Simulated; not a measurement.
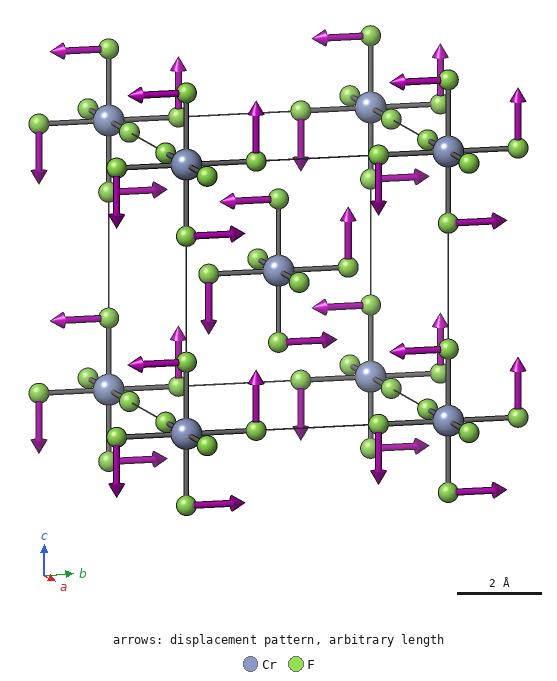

The lowest optical mode of crystalline CrF6 (a generated structure), space group Im-3m (No. 229), at the zone centre. The purple arrows give the relative displacements of the atoms. Style: ball-and-stick. Shown: the conventional cell (2 times the calculation's cell), slightly off an axis. Lengths and directions refer to the drawn axes.

These are results of DFT PBE, scalar-relativistic, plane waves, PAW, not measurements. Settings: plane-wave cutoff 420 eV; k-point mesh 6 × 6 × 6; occupations fixed; no spin polarisation.

Frequencies are those without the non-analytic (LO–TO) term.

Question: Is the structure stable against all modes at this point?

Answer: No. This is the T₁g mode (triply degenerate; one member of the set is drawn) at 2.4i meV, the lowest optical level, silent by symmetry (neither infrared- nor Raman-active). The Cr atoms stay at rest; atoms of one kind move against one another, with no net shift of their sublattice; the Cr–F bond lengths don't change to first order, so for these it is a bending, tilting or sliding motion. The frequency is imaginary, so the structure is unstable against this distortion. Freezing in the drawn pattern lowers the space group from Im-3m to I4/m (No. 87).

Time and hardware: the PBE phonon run behind this needed 8.2 min on one thread of Intel Xeon Platinum 8488C (Sapphire Rapids), with a peak memory of 1.5 GiB. The command was `dft run input.yaml --threads 1 --pin off --max-ram 2048MiB --backend cpu --events-out ev --progress --plain --runs-dir out`. The host was shared, so the time is rough. The program was a development build.
